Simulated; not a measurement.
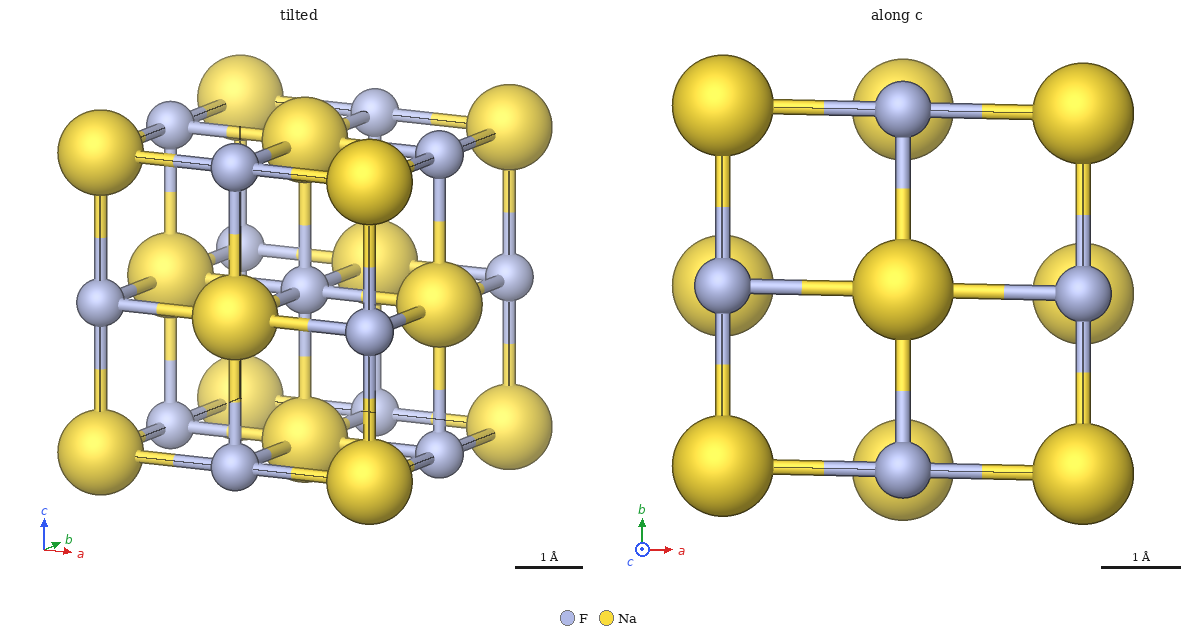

A ball-and-stick rendering, viewed slightly off an axis and along the c axis. One drawn cell (a repeat of the simulation cell) is framed, with atoms on its boundary repeated.

NaF, a = 4.595 Å, b = 4.595 Å, c = 4.594 Å, α = 90.00°, β = 90.00°, γ = 91.27°. Strictly the space group is Immm (No. 71, within 0.01 Å). It is a distorted form of a face-centred cubic structure, space group Fm-3m (No. 225) within 0.25 Å: rock salt (NaCl type). Its origin is a structure type filled with these elements by a generator (whether the compound takes this form wasn't checked). The cell was then strained or its atoms displaced on purpose. It was run through an electronic-structure code as a DFT input.

This one geometry was computed with an electronic-structure code (DFT, plane waves, PAW) at three levels of theory: PBE, HSE06 and r2SCAN. It was relaxed with r2SCAN and then strained.

**Which level gives the highest pressure at this volume, and what does that say about its equilibrium volume?**

Highest: PBE (3.6 GPa), which points to the largest equilibrium volume. Lowest, with the smallest volume: r2SCAN (0.0 GPa). Levels within 0.5 GPa of each other can't be told apart.

**How does the band gap change with the level of theory?**

PBE: a gap of 6.42 eV, direct; r2SCAN: a gap of 7.25 eV, direct; HSE06: a gap of 8.60 eV, direct.

**Collect the results in a table.**

| level | cutoff (eV) | k-mesh of the run's cell | gap (eV) | pressure (GPa) |
| --- | --- | --- | --- | --- |
| PBE | 420 | 10×10×10 | 6.42 | 3.6 |
| HSE06 | 420 | 6×6×6 | 8.60 | 1.5 |
| r2SCAN | 500 | 10×10×10 | 7.25 | 0.0 |

Gaps are taken on the k-mesh, the band path or extra points of each run.

Wall time of the runs with 2 atoms in the input: PBE single point, 1.1 s; r2SCAN single point, 2.1 s; HSE06 single point, 13 s. They ran on 4 threads (processor not recorded). The times give a sense of scale, and aren't a controlled comparison. The program was a development build.
